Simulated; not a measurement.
System: Ta (space group Fm-3m).

Calculation: plane-wave DFT, scalar-relativistic PAW made under PBE with cores redone for the functional, no dispersion; the given relaxed cell is scaled uniformly, energy at zero smearing counts from the unscaled cell, pressure at the given Fermi-Dirac smearing is positive in compression. All runs: no spin polarisation.

wave cutoff 420 eV; smearing width 0.1 eV; k mesh 14×14×14.

V(given) differs: BLYP 19.39 Å³/atom, revPBE 19.06 Å³/atom.

Predict the pressure against V/V(given), with one curve for each functional. The cases: BLYP; revPBE.

The fitted equilibrium volumes, smallest first, are revPBE 19.06, BLYP 19.39 Å³/atom. The fitted bulk moduli, smallest first, are BLYP 177, revPBE 185 GPa. For BLYP, the pressure falls from 28.86 GPa at V/V(given) 0.88 to −15.93 GPa at 1.12, and changes sign near 1.00. For revPBE, the pressure falls from 29.97 GPa at V/V(given) 0.88 to −16.81 GPa at 1.12, and changes sign near 1.00.

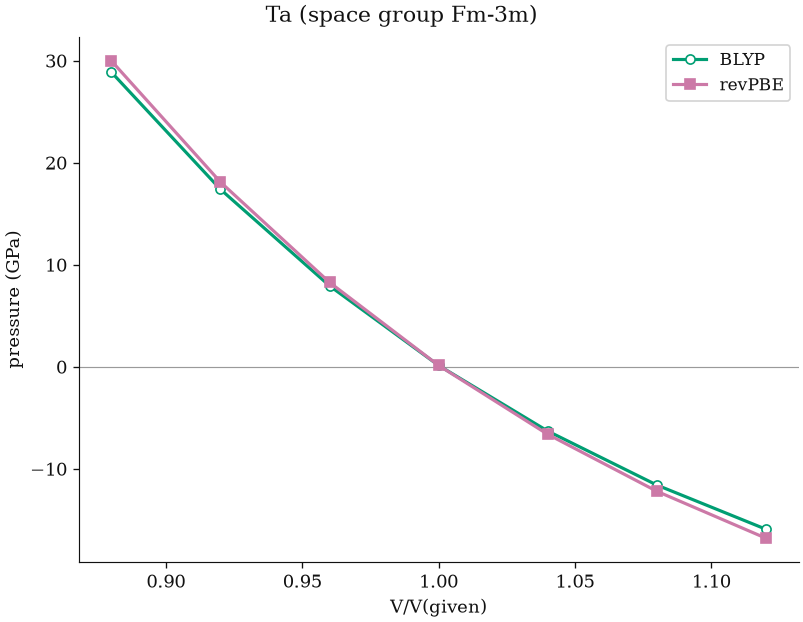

Wall times: revPBE equation of state (7 runs), 0.73 to 1.3 s each on 2 threads of Arm Neoverse V2; BLYP equation of state (7 runs), 0.97 to 1.6 s each on 2 threads of Intel Xeon Platinum 8259CL (Skylake/Cascade Lake). Each time covers all that its run computed. The hosts were shared, so the times are rough. The program was a development build.
